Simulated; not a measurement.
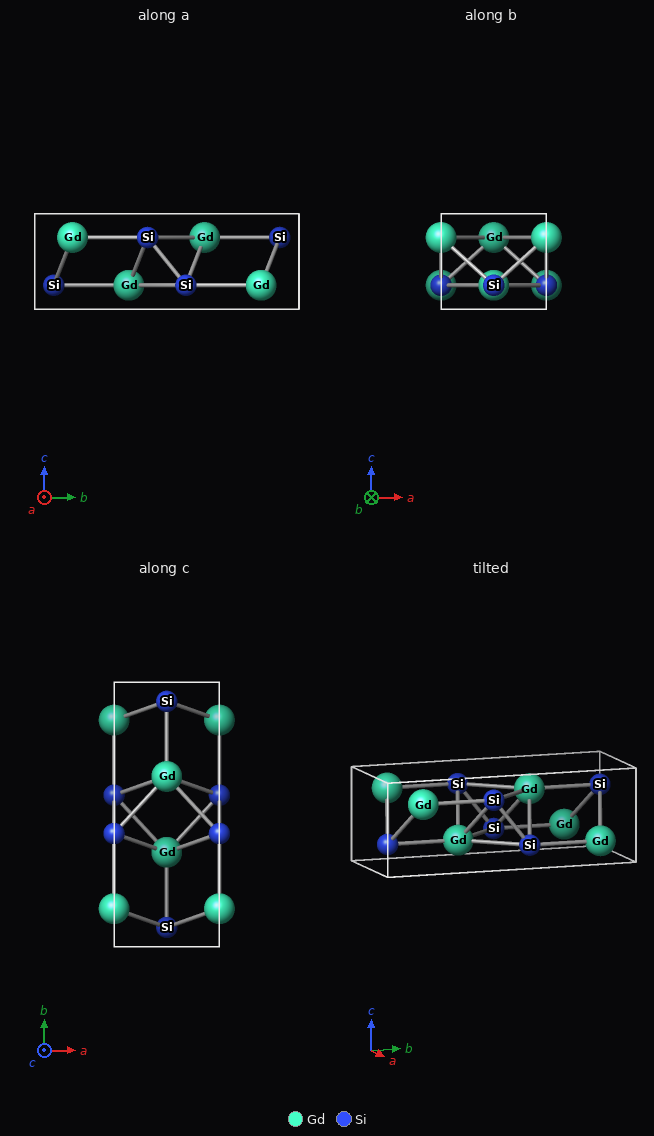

Ball-and-stick drawing of the structure, looking along the a axis, along the b axis, along the c axis and slightly off an axis. Thin lines show the conventional unit cell, with boundary atoms drawn in all their periodic places.

Lattice parameters: a = 4.2283 Å, b = 10.6117 Å, c = 3.8339 Å, α = 90.000°, β = 90.000°, γ = 90.000°.

**Give the structure in the form of a CIF in P1 with every atom of the cell, with free fractional coordinates to two decimals.**

```cif
data_structure
_symmetry_space_group_name_H-M 'P 1'
_symmetry_Int_Tables_number 1
_cell_length_a 4.2283
_cell_length_b 10.6117
_cell_length_c 3.8339
_cell_angle_alpha 90.000
_cell_angle_beta 90.000
_cell_angle_gamma 90.000
_cell_volume 172.03
loop_
_atom_site_label
_atom_site_type_symbol
_atom_site_fract_x
_atom_site_fract_y
_atom_site_fract_z
_atom_site_occupancy
Gd1 Gd 0.00 0.14 0.75 1
Gd2 Gd 0.50 0.36 0.25 1
Si1 Si 0.00 0.43 0.75 1
Si2 Si 0.50 0.07 0.25 1
Gd3 Gd 0.50 0.64 0.75 1
Gd4 Gd 0.00 0.86 0.25 1
Si3 Si 0.50 0.93 0.75 1
Si4 Si 0.00 0.57 0.25 1
```

Starting structure: a structure type filled with these elements by a generator (whether the compound takes this form wasn't checked). It was relaxed at fixed volume with DFT PBE+U, scalar-relativistic, plane waves, PAW.

The PBE+U fixed-volume relaxation behind this (4 atoms in its input) took 2.1 min on 2 threads of Arm Neoverse V2, with a peak memory of 0.95 GiB. Launch command: `dft run input.yaml --threads 2 --pin off --max-ram 2662MiB --backend cpu --events-out ev --progress --plain --runs-dir out`. The host was shared, and the program was a development build.
